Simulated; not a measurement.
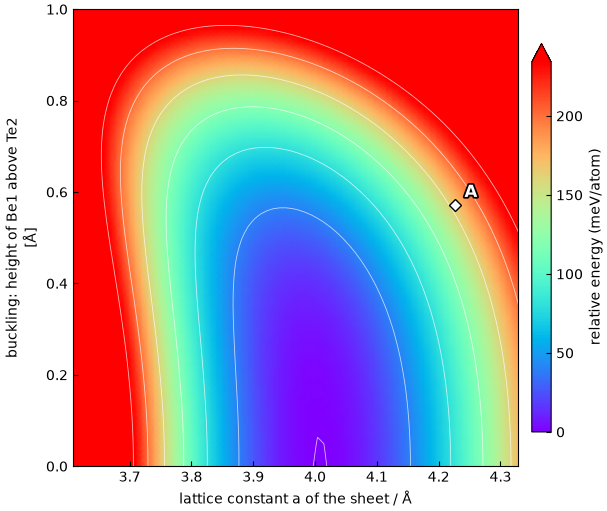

A two-dimensional sheet of BeTe of the honeycomb type (2 atoms in the cell). 
- The lattice constant and the buckling of a sheet are varied, nothing relaxed.
- Coordinates scanned: (1) lattice constant a of the sheet (both vectors scaled alike); (2) buckling: height of Be1 above Te2.
- Grid: 8 × 8 points.
- Points are written as (first, second).
- Energies: meV/atom, counted from the lowest grid point.
- These are results of an electronic-structure code, DFT PBE+D3(BJ), scalar-relativistic, plane waves, PAW, not measurements. Settings: cutoff 420 eV, k-mesh 9×9×1, gaussian smearing 0.02 eV, no spin polarisation.

The picture shows a smooth colour map with a few white contour lines, one colour for all values above the top of the scale, the point A. Between grid points the surface is interpolated.

Is A at rest? If not, where is it pushed?

Answer. A, at (4.226 Å, 0.571 Å), is not a stationary point. The computed force is 820 meV/atom for each Å towards smaller values of the first coordinate and 370 meV/atom for each Å towards smaller values of the second coordinate.

Run time: the run behind this (2 atoms in its input) took 9.3 min of wall time on one thread of Arm Neoverse V1. Launch command: `dft run input.yaml --threads 1 --pin off --max-ram 3072MiB --backend cpu --events-out ev --progress --plain --runs-dir out`. The host was shared, and the program was a development build.
